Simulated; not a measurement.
# Density-of-states calculation of WO₂ (part 2 of 2)

WO₂ (P4₂/mnm, 6 atoms in the cell); DFT with r2SCAN, PAW plane waves, spin-polarised; cutoff 500 eV, 4×4×6 k-mesh, Fermi–Dirac smearing, collinear spins. The structure is a generated one, with these elements put on the sites of a known structure type; it need not be a known phase. It belongs to a series of runs on one base structure; here: another self-consistent electronic state.

Geometry of the input (Å; fractional positions):
```
4.6241  0.0000  0.0000
0.0000  4.6241  0.0000
0.0000  0.0000  3.0397
W  0.0000  0.0000  0.0000
W  0.5000  0.5000  0.5000
O  0.3040  0.3040  0.0000
O  0.6960  0.6960  0.0000
O  0.8040  0.1960  0.5000
O  0.1960  0.8040  0.5000
```

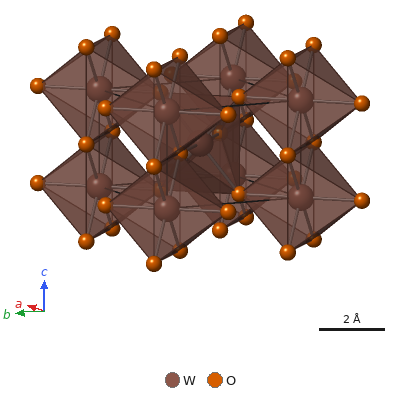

**Figure 1.** The structure as given in the input (polyhedral view of the cell of the calculation, seen at an oblique angle; polyhedra are completed across the faces of the cell).

**What the program printed, continued**
```
SCF iter   1: F=-23069.213994 eV  HF=-23069.130521 eV  |F-HF|=8.35e-2  |Δ(HF+E_count)|=         —  Δρ=2.67e-3 (↑2.63e-3 ↓2.67e-3)  dr2=8.32e-4  dr2_τ=3.54e-3  dr2_m=1.70e-3  M=-0.002 μB ∫|m|=1.656 μB  β_m=0.30  ethr=1.52e-6  ⟨swp⟩=2.1  Hψ=9355  notcnv=0
preconditioner: auto → Kerker (q_TF=auto, 2.629 Å⁻¹)  [metal: Δε(μ)=0.018 eV  Ē_g=13.207 eV  σ=0.100 eV  W_gap=0.04  n_scr=18 (ndim 8)  ℏωp=27.6 eV  f_vac=0.018  D(μ)=4.10/eV (n_scr^D=38)]
spin=Collinear: Kerker preconditioning applied to the charge; magnetization (m = ρ↑ − ρ↓) channel mixes plain (no charge-response kernel on spin).
SCF iter   2: F=-23069.217041 eV  HF=-23069.204782 eV  |F-HF|=1.23e-2  |Δ(HF+E_count)|=   7.43e-2  Δρ=1.95e-3 (↑1.91e-3 ↓1.95e-3)  dr2=4.25e-4  dr2_τ=5.17e-4  dr2_m=9.07e-4  M=-0.001 μB ∫|m|=1.651 μB  β_m=0.30  ethr=1.52e-6  ⟨swp⟩=2.0  Hψ=3022  notcnv=0  κ⁻¹=1.0e0(r=1)
SCF iter   3: F=-23069.217428 eV  HF=-23069.212828 eV  |F-HF|=4.60e-3  |Δ(HF+E_count)|=   8.05e-3  Δρ=1.10e-3 (↑1.08e-3 ↓1.10e-3)  dr2=8.19e-5  dr2_τ=1.78e-4  dr2_m=4.59e-4  M=-0.001 μB ∫|m|=1.649 μB  β_m=0.30  ethr=8.17e-7  ⟨swp⟩=2.0  Hψ=2466  notcnv=0  κ⁻¹=2.6e-1(r=2)
SCF iter   4: F=-23069.217573 eV  HF=-23069.215750 eV  |F-HF|=1.82e-3  |Δ(HF+E_count)|=   2.92e-3  Δρ=6.27e-4 (↑6.26e-4 ↓6.27e-4)  dr2=9.93e-7  dr2_τ=6.41e-5  dr2_m=2.33e-4  M=-0.001 μB ∫|m|=1.647 μB  β_m=0.30  ethr=1.58e-7  ⟨swp⟩=2.0  Hψ=2521  notcnv=0  κ⁻¹=3.4e-4(r=3)
SCF iter   5: F=-23069.217618 eV  HF=-23069.216692 eV  |F-HF|=9.27e-4  |Δ(HF+E_count)|=   9.41e-4  Δρ=4.47e-4 (↑4.46e-4 ↓4.47e-4)  dr2=1.82e-7  dr2_τ=3.22e-5  dr2_m=1.19e-4  M=-0.001 μB ∫|m|=1.646 μB  β_m=0.30  ethr=1.91e-9  ⟨swp⟩=3.1  Hψ=3027  notcnv=0  κ⁻¹=1.1e-4(r=4)
SCF iter   6: F=-23069.217642 eV  HF=-23069.217171 eV  |F-HF|=4.71e-4  |Δ(HF+E_count)|=   4.79e-4  Δρ=3.21e-4 (↑3.21e-4 ↓3.21e-4)  dr2=8.04e-8  dr2_τ=1.62e-5  dr2_m=6.12e-5  M=-0.001 μB ∫|m|=1.645 μB  β_m=0.30  ethr=1.92e-10  ⟨swp⟩=12.0  Hψ=11273  notcnv=0  κ⁻¹=3.0e-5(r=5)
SCF iter   7: F=-23069.217656 eV  HF=-23069.217414 eV  |F-HF|=2.41e-4  |Δ(HF+E_count)|=   2.44e-4  Δρ=2.33e-4 (↑2.33e-4 ↓2.33e-4)  dr2=1.10e-7  dr2_τ=8.17e-6  dr2_m=3.22e-5  M=-0.001 μB ∫|m|=1.644 μB  β_m=0.30  ethr=1.55e-10  ⟨swp⟩=11.3  Hψ=10968  notcnv=0  κ⁻¹=7.2e-6(r=6)
SCF iter   8: F=-23069.217664 eV  HF=-23069.217539 eV  |F-HF|=1.25e-4  |Δ(HF+E_count)|=   1.25e-4  Δρ=1.72e-4 (↑1.72e-4 ↓1.72e-4)  dr2=2.29e-7  dr2_τ=4.13e-6  dr2_m=1.76e-5  M=-0.001 μB ∫|m|=1.643 μB  β_m=0.30  ethr=1.55e-10  ⟨swp⟩=3.2  Hψ=3189  notcnv=0  κ⁻¹=2.9e-7(r=7)
SCF iter   9: F=-23069.217669 eV  HF=-23069.217604 eV  |F-HF|=6.46e-5  |Δ(HF+E_count)|=   6.50e-5  Δρ=1.30e-4 (↑1.30e-4 ↓1.30e-4)  dr2=1.79e-8  dr2_τ=2.09e-6  dr2_m=1.00e-5  M=-0.001 μB ∫|m|=1.642 μB  β_m=0.30  ethr=1.55e-10  ⟨swp⟩=6.5  Hψ=9878  notcnv=0  κ⁻¹=1.3e-7(r=8)
SCF iter  10: F=-23069.217672 eV  HF=-23069.217638 eV  |F-HF|=3.44e-5  |Δ(HF+E_count)|=   3.36e-5  Δρ=1.02e-4 (↑1.02e-4 ↓1.02e-4)  dr2=1.35e-8  dr2_τ=1.07e-6  dr2_m=6.20e-6  M=-0.001 μB ∫|m|=1.641 μB  β_m=0.30  ethr=3.43e-11  ⟨swp⟩=10.4  Hψ=10232  notcnv=0  κ⁻¹=1.1e-7(r=8)
SCF iter  11: F=-23069.217675 eV  HF=-23069.217656 eV  |F-HF|=1.91e-5  |Δ(HF+E_count)|=   1.79e-5  Δρ=8.41e-5 (↑8.40e-5 ↓8.41e-5)  dr2=5.96e-9  dr2_τ=5.55e-7  dr2_m=4.21e-6  M=-0.001 μB ∫|m|=1.640 μB  β_m=0.30  ethr=2.60e-11  ⟨swp⟩=10.2  Hψ=10062  notcnv=0  κ⁻¹=3.0e-7(r=8)
SCF iter  12: F=-23069.217677 eV  HF=-23069.217666 eV  |F-HF|=1.12e-5  |Δ(HF+E_count)|=   9.99e-6  Δρ=7.25e-5 (↑7.24e-5 ↓7.25e-5)  dr2=7.97e-9  dr2_τ=2.93e-7  dr2_m=3.13e-6  M=-0.001 μB ∫|m|=1.639 μB  β_m=0.30  ethr=1.15e-11  ⟨swp⟩=10.1  Hψ=9873  notcnv=0  κ⁻¹=1.8e-5(r=8)
SCF iter  13: F=-23069.217679 eV  HF=-23069.217672 eV  |F-HF|=7.03e-6  |Δ(HF+E_count)|=   5.88e-6  Δρ=6.54e-5 (↑6.51e-5 ↓6.54e-5)  dr2=3.53e-8  dr2_τ=1.61e-7  dr2_m=2.52e-6  M=-0.001 μB ∫|m|=1.638 μB  β_m=0.30  ethr=1.15e-11  ⟨swp⟩=10.1  Hψ=9652  notcnv=0  κ⁻¹=3.7e-5(r=8)
SCF iter  14: F=-23069.217680 eV  HF=-23069.217675 eV  |F-HF|=4.84e-6  |Δ(HF+E_count)|=   3.74e-6  Δρ=6.03e-5 (↑6.00e-5 ↓6.03e-5)  dr2=3.92e-8  dr2_τ=9.21e-8  dr2_m=2.15e-6  M=-0.001 μB ∫|m|=1.637 μB  β_m=0.30  ethr=1.15e-11  ⟨swp⟩=10.0  Hψ=9408  notcnv=0  κ⁻¹=6.7e-6(r=8)
SCF iter  15: F=-23069.217682 eV  HF=-23069.217678 eV  |F-HF|=3.62e-6  |Δ(HF+E_count)|=   2.61e-6  Δρ=5.73e-5 (↑5.68e-5 ↓5.73e-5)  dr2=9.92e-8  dr2_τ=5.76e-8  dr2_m=1.91e-6  M=-0.001 μB ∫|m|=1.636 μB  β_m=1.20  ethr=1.15e-11  ⟨swp⟩=9.6  Hψ=9249  notcnv=0
Mixer restart at iter 15: flushing history
spin-set hold released at iteration 15 (site moments' squared step at or under half its running peak, from the soft ceiling on): the magnetisation degrees of freedom join the quasi-Newton model from the next iteration; the mixer history was flushed
SCF iter  16: F=-23069.217686 eV  HF=-23069.217684 eV  |F-HF|=2.03e-6  |Δ(HF+E_count)|=   6.22e-6  Δρ=4.89e-5 (↑4.83e-5 ↓4.89e-5)  dr2=3.75e-7  dr2_τ=2.10e-7  dr2_m=1.29e-6  M=-0.001 μB ∫|m|=1.632 μB  β_m=1.20  ethr=1.15e-11  ⟨swp⟩=11.3  Hψ=10963  notcnv=0  κ⁻¹=1.0e0(r=1)
SCF iter  17: F=-23069.217688 eV  HF=-23069.217687 eV  |F-HF|=1.91e-6  |Δ(HF+E_count)|=   2.46e-6  Δρ=4.42e-5 (↑4.37e-5 ↓4.42e-5)  dr2=5.18e-7  dr2_τ=1.64e-7  dr2_m=9.90e-7  M=-0.001 μB ∫|m|=1.631 μB  β_m=1.20  ethr=1.15e-11  ⟨swp⟩=3.8  Hψ=3702  notcnv=0  κ⁻¹=7.9e-2(r=2)
SCF iter  18: F=-23069.217693 eV  HF=-23069.217692 eV  |F-HF|=1.60e-6  |Δ(HF+E_count)|=   5.19e-6  Δρ=3.28e-5 (↑3.28e-5 ↓3.28e-5)  dr2=7.30e-7  dr2_τ=6.97e-8  dr2_m=4.28e-7  M=-0.000 μB ∫|m|=1.626 μB  β_m=1.20  ethr=1.15e-11  ⟨swp⟩=4.2  Hψ=4328  notcnv=0  κ⁻¹=1.3e-2(r=3)
SCF iter  19: F=-23069.217697 eV  HF=-23069.217697 eV  |F-HF|=2.47e-7  |Δ(HF+E_count)|=   4.92e-6  Δρ=1.64e-5 (↑1.61e-5 ↓1.64e-5)  dr2=1.80e-7  dr2_τ=1.99e-8  dr2_m=1.15e-7  M=-0.000 μB ∫|m|=1.620 μB  β_m=1.20  ethr=1.15e-11  ⟨swp⟩=4.4  Hψ=4386  notcnv=0  κ⁻¹=5.8e-3(r=4)
iter 20 did not close the SCF: its close was put off for a magnetic moment that had not settled (scf_convergence_deferred on its scf_iter line)
SCF iter  20: F=-23069.217698 eV  HF=-23069.217698 eV  |F-HF|=4.66e-8  |Δ(HF+E_count)|=   1.21e-6  Δρ=6.77e-6 (↑6.64e-6 ↓6.77e-6)  dr2=4.73e-8  dr2_τ=1.74e-9  dr2_m=3.62e-9  M=-0.000 μB ∫|m|=1.615 μB  β_m=1.20  ethr=1.15e-11  ⟨swp⟩=6.5  Hψ=10783  notcnv=0  κ⁻¹=4.1e-3(r=5)
SCF iter  21: F=-23069.217698 eV  HF=-23069.217698 eV  |F-HF|=1.84e-8  |Δ(HF+E_count)|=   3.60e-8  Δρ=4.19e-6 (↑4.18e-6 ↓4.19e-6)  dr2=1.94e-8  dr2_τ=4.70e-10  dr2_m=7.82e-10  M=-0.000 μB ∫|m|=1.615 μB  ethr=1.15e-11  ⟨swp⟩=6.0  Hψ=8586  notcnv=0
SCF 1 converged in 21 iterations: F = -23069.217698 eV  dr2 = 1.94e-8
  greatest PAW one-centre occupation: 0.999 electrons in one spin orbital (limit 2), on the W atom at site 1 (counted from 0), in its partial waves of l = 0
this state was not tested for a lower state beside it, because the mixer in use, unlike msr1, does not test its closes by its own steps (another_mixer; see scf.mixing.algorithm and scf.lower_state_search)
SCF converged after 21 iterations
Magnetization: -0.0001 μB (25.9999 up, 26.0001 down)
Absolute magnetization: 1.6206 μB (∫|ρ↑−ρ↓|, with the PAW one-centre terms)
Spin contamination: 0.6065 ħ² per cell (⟨S²⟩ above its minimum at these occupations)
Per-site moments (μB) at R_I (Å): [(0.401472716641686, 0.8200497486178424), (-0.401518634183681, 0.8200497486178425), (-0.0017692133901736039, 0.8200497486178424), (-0.0017692133901736798, 0.8200497486178426), (0.0017655750633228944, 0.8200497486178425), (0.0017655750633228766, 0.8200497486178425)]
Free energy (F): -23069.217698 eV
Harris-Foulkes:  -23069.217698 eV  (|F-HF|=1.84e-8)
Internal energy: -23069.086610 eV  (E = F + TS)
E sigma→0 (E₀):  -23069.152154 eV
Entropy (-TS):   -0.131088 eV (-21.848 meV/atom)
Fermi energy:    15.428769 eV
--- Per-component energies (eV) ---
  E_band       = -358.958360
  E_kinetic    = 1617.267322
  E_local      = -3026.025795  (includes V_loc(G=0)·N_el)
  E_nonlocal   = 194.162813
  E_hartree    = 1079.572577
  E_xc         = -790.821184
  E_vxc        = -939.881281  (∫ρ·V_xc dr)
  E_paw        = -17828.566953  (= ΣΔE_a)
  E_vpaw       = -416.669649  (= ΣTr[D̂ρ^β])
  E_aug_tail   = 0.004097  (compensation charges beyond the density's cutoff)
  E_vtau       = 53.036595  (kinetic-family band-sum trace: ∫τ·v_τ [+ j·A + Jᵃ·Aᵃ] dr)
  E_ewald      = -4313.375827
  E_core_change = -1.303661  (= ΣΔE_core)
  E_smearing   = -0.131088  (= −TS)
  E_closure    = -0.000000  (closes the sum)
  Σ components = -23069.217698   (vs F -23069.217698, Δ=0.00e0)
--- Forces (eV/Å), atoms counted from 1 ---
  atom   1  W     -0.00000000    -0.00000000     0.00000000
  atom   2  W      0.00000000     0.00000000     0.00000000
  atom   3  O     -0.90281255    -0.90281255     0.00000000
  atom   4  O      0.90281255     0.90281255     0.00000000
  atom   5  O     -0.90280620     0.90280620     0.00000000
  atom   6  O      0.90280620    -0.90280620     0.00000000
  max |Σ_I F_I| component: 2.22e-16 eV/Å
--- Stress (GPa, compression-positive) ---
       18.724157      -0.000134       0.000000
       -0.000134      18.724157       0.000000
        0.000000       0.000000       6.984842
  P = ⅓ Tr σ = 14.8111 GPa (148.111 kbar)
--- Band table (eV; the first three rows and the last of 42) ---
  k-point 0 ↑: bands = ["-62.3694", "-61.9636", "-26.1841", "-26.1491", "-26.0834", "-25.6332", "-25.4926", "-25.4848", "-8.0668", "-7.1014", "-5.9133", "-5.9125", "4.6899", "5.0115", "6.1354", "6.7523", "6.7551", "9.0557", "9.0786", "9.0851", "10.1058", "10.5343", "10.5482", "11.3009", "14.1505", "14.7817", "14.8201", "15.0825", "16.1258", "18.6736", "19.1455", "19.2509", "21.8174", "21.8795"]
  k-point 1 ↑: bands = ["-62.3608", "-61.9552", "-26.3716", "-26.1609", "-26.0302", "-25.7138", "-25.5911", "-25.4833", "-7.4518", "-6.7005", "-6.3033", "-6.3028", "5.6094", "5.6861", "6.7826", "6.7863", "6.8609", "7.6452", "8.5118", "9.4844", "9.5985", "9.7368", "9.7483", "10.7814", "14.9388", "15.0271", "15.4821", "15.8289", "16.5597", "17.8736", "20.0704", "20.5703", "21.2277", "21.3139"]
  k-point 2 ↑: bands = ["-62.3522", "-61.9467", "-26.5857", "-26.1381", "-25.9753", "-25.9336", "-25.5478", "-25.4750", "-6.7061", "-6.6741", "-6.6740", "-6.4115", "6.2421", "6.4688", "6.8572", "7.0529", "7.3119", "7.4157", "7.9931", "8.6258", "8.6337", "9.5066", "9.9950", "10.0175", "15.4210", "15.8136", "16.1183", "16.6873", "16.6946", "17.1758", "20.6060", "20.7989", "21.0812", "21.3230"]
  k-point 20 ↓: bands = ["-62.3521", "-61.9467", "-26.5850", "-26.1407", "-25.9773", "-25.9330", "-25.5493", "-25.4772", "-6.7543", "-6.7542", "-6.4616", "-6.4513", "6.2537", "6.2692", "6.3128", "6.4870", "7.2331", "7.2905", "8.5399", "8.5856", "9.7788", "9.8551", "10.5763", "10.5968", "15.2153", "15.6087", "15.8343", "15.9835", "16.7654", "16.7749", "20.8177", "21.0543", "21.1743", "21.3473"]
--- Löwdin populations: 6 sites ---
  site symbol       q [e]    m [muB]
     0      W     12.5624     0.7746
     1      W     12.5624    -0.7747
     2      O      6.6672    -0.0009
     3      O      6.6672    -0.0009
     4      O      6.6672     0.0009
     5      O      6.6672     0.0009
  spilling = 0.003969 (of n_electrons = 52.000000)
--- Bader charges: 6 sites ---
  site symbol  charge [e]  shift [e]    m [muB]
     0      W      2.4709     0.0025     0.6970
     1      W      2.4709     0.0025    -0.6971
     2      O     -1.2355     0.0013    -0.0142
     3      O     -1.2355     0.0013    -0.0142
     4      O     -1.2355     0.0013     0.0142
     5      O     -1.2355     0.0013     0.0142
  estimated error of the sums over rays = 3.5e-4 e
```

**Results in brief**

- outcome: converged
- space group (tolerance 0.01 Å): P4₂/mnm (136)
- electrons treated: 52
- free energy: −23069.2177 eV
- Fermi energy: 15.429 eV
- net moment of the cell: 0.00 μB
- integrated absolute moment: 1.62 μB
- pressure: 14.81 GPa
- electronic character: metal
- largest force (length of the vector): 1.277 eV/Å
- hardware: 1 thread of an x86-64 CPU, shared host
- wall time: 69 s
- peak memory: 0.57 GiB

The program warns: the state was not tested for a lower one. Spin–orbit coupling is left out, which matters for W. This electronic state lies 11 meV per atom above the lowest one found.
